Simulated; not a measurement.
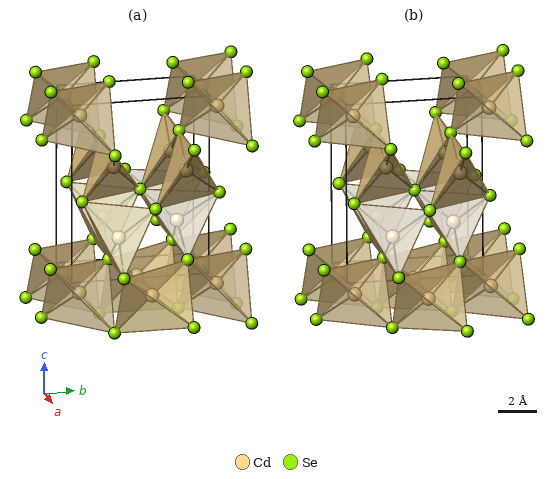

The structure of a crystal of CdSe (a generated structure, set up in P1) (coarse preliminary run) before (left) and after (right) a relaxation, at one scale.

A polyhedral model of the cell of the calculation, repeated 2 × 1 × 1 with one cell outlined, seen slightly off an axis.

All numbers below come from DFT PBE, scalar-relativistic, plane waves, PAW.

Input
```yaml
crystal:
  lattice:
    - [4.2779829853, 0.0054539421, 0.0349132249]
    - [0.0094465049, 7.4700968892, 0.0834849162]
    - [0.0808978439, 0.1116848767, 9.8393230746]
  atoms:
    - { symbol: Cd, position: [0.7033047096, 0.2624909668, 0.3204182308] }
    - { symbol: Cd, position: [0.2208428851, 0.7415998254, 0.338404621] }
    - { symbol: Cd, position: [-0.0225387292, 0.4775913585, 1.0134500682] }
    - { symbol: Cd, position: [0.5327739997, -0.0026861216, 1.0037529977] }
    - { symbol: Cd, position: [0.2233666397, 0.27940661, 0.6644308419] }
    - { symbol: Cd, position: [0.7500692521, 0.749047324, 0.677645921] }
    - { symbol: Se, position: [0.2626702252, 0.2401547151, 0.1512250581] }
    - { symbol: Se, position: [0.7784019852, 0.7578483831, 0.1765947495] }
    - { symbol: Se, position: [0.7679510971, 0.2283911823, 0.7904649943] }
    - { symbol: Se, position: [0.2853563186, 0.7485677724, 0.8511762807] }
    - { symbol: Se, position: [0.4749270518, 0.0219992097, 0.5086348106] }
    - { symbol: Se, position: [0.0228745651, 0.4955887743, 0.503801426] }
basis:
  ecutwfc: 420
kpoints:
  mp_grid: { grid: [6, 4, 2] }
hamiltonian:
  xc: pbe
scf:
  occupations: { method: gaussian, width: 0.2 }
  lower_state_search: "off"
output:
  forces: true
  stress: true
  eigenvalues: true
relax:
  adjacent_minimum: "off"
  f_tol: 0.025
  max_steps: 60
  cell: { stress_tol: 0.25 }
```

Launched with:
```bash
dft run input.yaml --threads 1 --pin off --max-ram 2560MiB --backend cpu --events-out ev --progress --plain --runs-dir out
```

Q: What changed between the two?

A: The run was cut off at its time limit before it had confirmed the relaxation, so the last structure need not be the relaxed one. The atom that moves furthest relative to the cell is Se9 (0.37 Å along [−1 1 2]). By element the largest moves are Se 0.37 Å, Cd 0.16 Å. The drawn cell changes as follows: a 4.278 → 4.285 Å (+0.2 %), b 7.471 → 7.409 Å (−0.8 %), c 9.840 → 9.889 Å (+0.5 %), α 88.7° → 89.9°, β 89.1° → 89.5°, γ 89.8° → 90.4°; the volume changes by −0.1 %. Some distances before and after: Cd3–Se9 3.056 → 2.681 Å, Cd5–Se9 2.320 → 2.627 Å, Cd2–Se11 2.933 → 2.648 Å, Cd5–Se12 2.401 → 2.644 Å. Among the angles between lasting bonds that change: Cd3–Se9–Cd4 86.9° → 100.0°, Cd5–Se9–Cd5 117.5° → 106.9°, Se9–Cd5–Se9 117.5° → 106.9°. The space group stays P1 (No. 1). After 2 geometry steps the energy has fallen by 144 meV per atom. Largest force component: 3.1 eV/Å at the start, 0.34 eV/Å at the end. Pressure: 2.73 GPa at the start and 0.55 GPa at the end.

Cost: the PBE cell relaxation behind this (12 atoms in its input) was stopped at its time limit after 9.1 min of wall time on one thread of Arm Neoverse V1, with a peak memory of 1 GiB. The host was shared, so the time is rough. The program was a development build.
